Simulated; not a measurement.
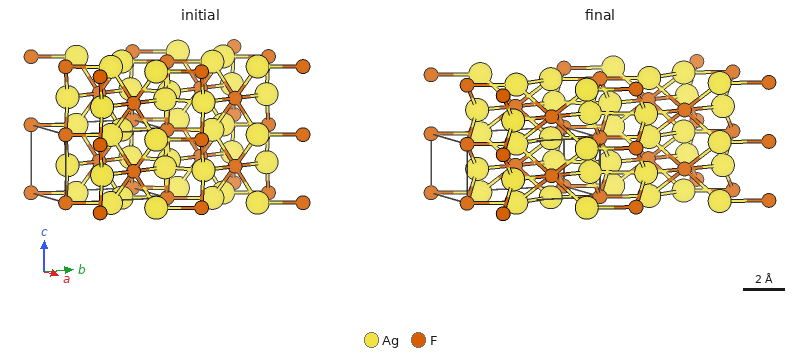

The structure of crystalline Ag$_{2}$F (built on the marcasite_58 type) (coarse preliminary run) before (left) and after (right) a relaxation, at one scale.

Style: ball-and-stick. Shown: the cell of the calculation, repeated 2 × 2 × 2 with one cell outlined, slightly off an axis.

Case: marcasite type (Pnnm, No. 58).

The calculation used DFT PBE, scalar-relativistic, plane waves, PAW.

The input:
```yaml
crystal:
  lattice:
    - [4.4784960195, 0.0, 0.0]
    - [0.0, 5.4659698302, 0.0]
    - [0.0, 0.0, 3.4122258292]
  atoms:
    - { symbol: Ag, position: [0.2004, 0.3787, 0.0] }
    - { symbol: Ag, position: [0.7996, 0.6213, 0.0] }
    - { symbol: Ag, position: [0.7004, 0.1213, 0.5] }
    - { symbol: Ag, position: [0.2996, 0.8787, 0.5] }
    - { symbol: F, position: [0.0, 0.0, 0.0] }
    - { symbol: F, position: [0.5, 0.5, 0.5] }
basis:
  ecutwfc: 420
kpoints:
  mp_grid: { grid: [4, 4, 6] }
hamiltonian:
  xc: pbe
scf:
  occupations: { method: gaussian, width: 0.1 }
  lower_state_search: "off"
output:
  forces: true
  stress: true
  eigenvalues: true
relax:
  adjacent_minimum: "off"
  f_tol: 0.04
  max_steps: 70
  cell: { stress_tol: 0.4 }
```

Run as
```bash
dft run input.yaml --threads 1 --pin off --max-ram 2560MiB --backend cpu --events-out ev --progress --plain --runs-dir out
```

> Describe what moved and what it gained.

The largest moves relative to the cell, 0.42 Å, are those of Ag1, Ag2, Ag3 and Ag4. Ag2 goes along [1 1 0]. F stays in place. Cell: a 4.478 → 4.674 Å (+4.4 %), b 5.466 → 7.161 Å (+31.0 %), c 3.412 → 2.959 Å (−13.3 %). Volume +18.6 %. Some distances before and after: Ag1–Ag2 2.232 → 2.816 Å, Ag1–F6 2.270 → 2.519 Å, Ag1–F5 2.256 → 2.463 Å. Among the angles between lasting bonds that change: Ag1–Ag2–F5 103.0° → 133.4°, Ag1–F6–Ag1 97.5° → 71.9°, Ag1–F6–Ag2 82.5° → 108.1°. The space group stays Pnnm (No. 58). After 13 accepted moves (16 points after the start) the energy has fallen by 632 meV per atom. Largest force component: 4 eV/Å at the start, 0.0042 eV/Å at the end. The pressure goes from 37.59 to −0.01 GPa. The SCF was repeated 3 times at an unchanged geometry on a basis and grid sized afresh for the cell, which shifted the energy by 45.9 meV per atom at most.

The PBE cell relaxation behind this (6 atoms in its input) took 2.9 min of wall time on one thread of Arm Neoverse V2, with a peak memory of 0.45 GiB. The host was shared, and the program was a development build.
